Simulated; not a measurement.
System: EuMg, space group Pm-3m (No. 221) (cell built by us, not taken from a database).

The given structure:
```yaml
crystal:
  lattice:
    - [4.08377, 0.00000, 0.00000]
    - [0.00000, 4.08377, 0.00000]
    - [0.00000, 0.00000, 4.08377]
  atoms:
    - { symbol: Eu, position: [0.00000, 0.00000, 0.00000] }
    - { symbol: Mg, position: [0.50000, 0.50000, 0.50000] }
```

Calculation: plane-wave density functional theory, PAW datasets, Gaussian smearing 0.05 eV: magnetic starts at the geometry given; energies counted from the first row's state on a like mesh; signs (u up, d down) over the magnetic atoms in order; propagation vectors in reciprocal vectors of the given cell. Level: PBE+U, collinear spin. Hubbard U_eff: Eu 6 eV.

PAW set soft_2; wave cutoff 420 eV; k mesh of first row 8×8×8.

Key: 1 = ferromagnetic (signs u); 2 = no spin polarisation; 3 = antiferromagnetic, doubled cell, propagation vector 0, 0, 1/2 (signs ud); 4 = antiferromagnetic, doubled cell, propagation vector 0, 1/2, 1/2 (signs ud); 5 = antiferromagnetic, doubled cell, propagation vector 1/2, 1/2, 1/2 (signs ud); 6 = small parallel starting moments (signs u).

Describe the result: the energy relative to the first start of each magnetic start.

Among these starts the lowest is no. 4, at −10 meV/atom; the next, no. 3, is 9 meV/atom higher.

```json
{"magnetic start": "no. 1", "energy relative to the first start (meV/atom)": "0", "largest moment (μB)": "7.023", "pressure (GPa)": "-0.01"}
{"magnetic start": "no. 2", "energy relative to the first start (meV/atom)": "5035", "largest moment (μB)": "0.000", "pressure (GPa)": "-0.92"}
{"magnetic start": "no. 3", "energy relative to the first start (meV/atom)": "-1", "largest moment (μB)": "7.022", "pressure (GPa)": "-0.16"}
{"magnetic start": "no. 4", "energy relative to the first start (meV/atom)": "-10", "largest moment (μB)": "7.063", "pressure (GPa)": "-0.21"}
{"magnetic start": "no. 5", "energy relative to the first start (meV/atom)": "3", "largest moment (μB)": "6.995", "pressure (GPa)": "-0.11"}
{"magnetic start": "no. 6", "energy relative to the first start (meV/atom)": "0", "largest moment (μB)": "7.023", "pressure (GPa)": "-0.01"}
```

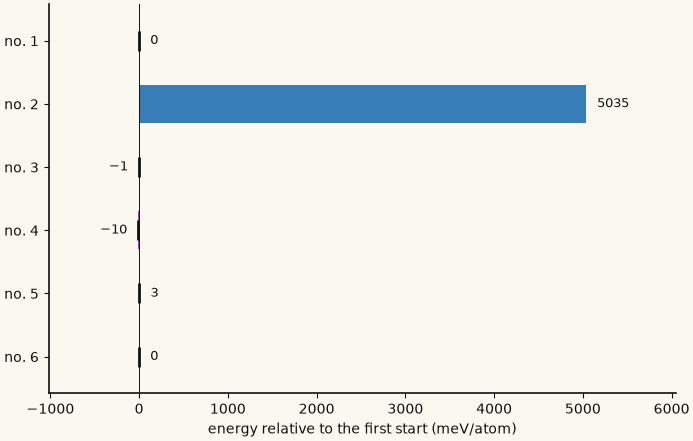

Run times: 6 of the runs behind this (PBE+U single point; inputs of 2 to 4 atoms) took 4.5 to 22 s of wall time each (median 10 s), on 2 threads of Arm Neoverse V1. Launch command: `dft run input.yaml --threads 2 --pin off --max-ram 2662MiB --backend cpu --events-out ev --progress --plain --runs-dir out`. The hosts were shared, and the program was a development build.
